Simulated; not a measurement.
# IrO: what the fields show

```
Ir O
1.0
     3.51761    0.00000    0.00000
    -1.75880    3.04634    0.00000
     0.00000    0.00000    5.82680
Ir O
2 2
Direct
  0.00000 0.00000 0.00000
  0.00000 0.00000 0.50000
  0.33333 0.66667 0.25000
  0.66667 0.33333 0.75000
```

Space group P6₃/mmc; started from the nickel arsenide prototype, which need not be the ambient phase; computed pressure about −31 GPa in this cell; the program warned that a starting moment wasn't kept; spin-polarised, but the moments vanished.

These are results of an electronic-structure code, DFT PBE, scalar-relativistic, plane waves, PAW, not measurements.

The density is the valence pseudo-density of a PAW calculation; it isn't the true density close to the nuclei.

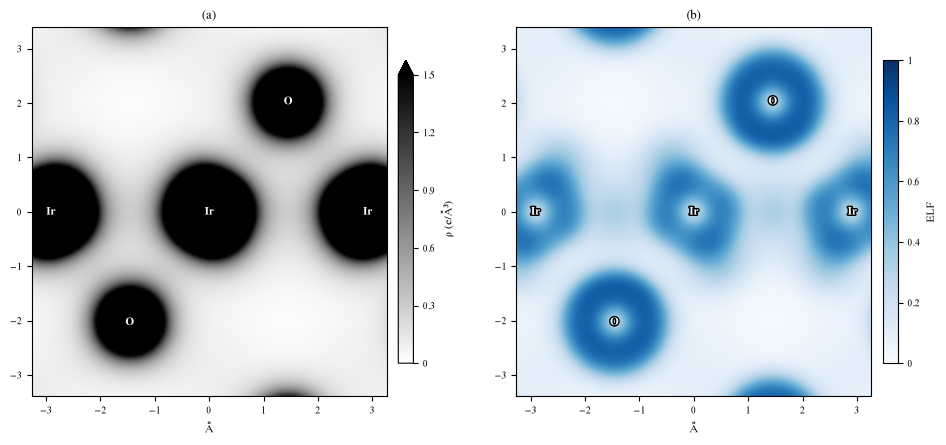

Figure 1. (a) valence pseudo-density; (b) ELF on the (110) plane of the conventional cell.

Question: Interpret the plot.

Answer: The plane passes through Ir and O nuclei. Ir–O (2.50 Å): the density is about 0.31 e/Å³ at the midpoint; the ELF is about 0.15 at the midpoint: no localised pair shows between them. Between the atoms the lowest density in this plane is 0.03 e/Å³. The features right at Ir lie inside the PAW spheres, where the map follows smoothed inner orbitals and isn't to be read closely.

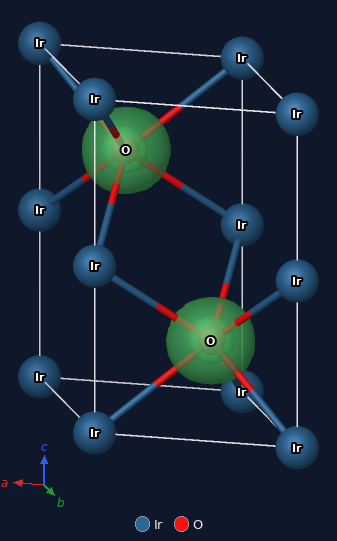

Figure 2. Isosurface of the electron localisation function at 0.75 (green), seen at an oblique angle. Core shells and regions of very low density are left out. Sticks mark near contacts.

Question: What do the ELF domains correspond to?

Answer: At this value the surface marks out two regions wrapped around O (the valence shell of each), counted in one cell of 4 atoms. Any copies at cell faces, edges or corners count once.

Question: Metal or insulator at this level of theory?

Answer: It has no gap at the Fermi level in this calculation; for some compounds with open d or f shells that is a failure of the functional, or of the magnetic order tried, and not a property.

Run time: a run of the PBE single point behind this (4 atoms in its input) took 32 s of wall time on one thread of Intel Xeon 6975P-C (Granite Rapids), with a peak memory of 0.74 GiB. Command: `dft run input.yaml --threads 1 --pin off --max-ram 2560MiB --backend cpu --events-out ev --progress --plain --runs-dir out`. The host was shared with other jobs. The program was a development build.
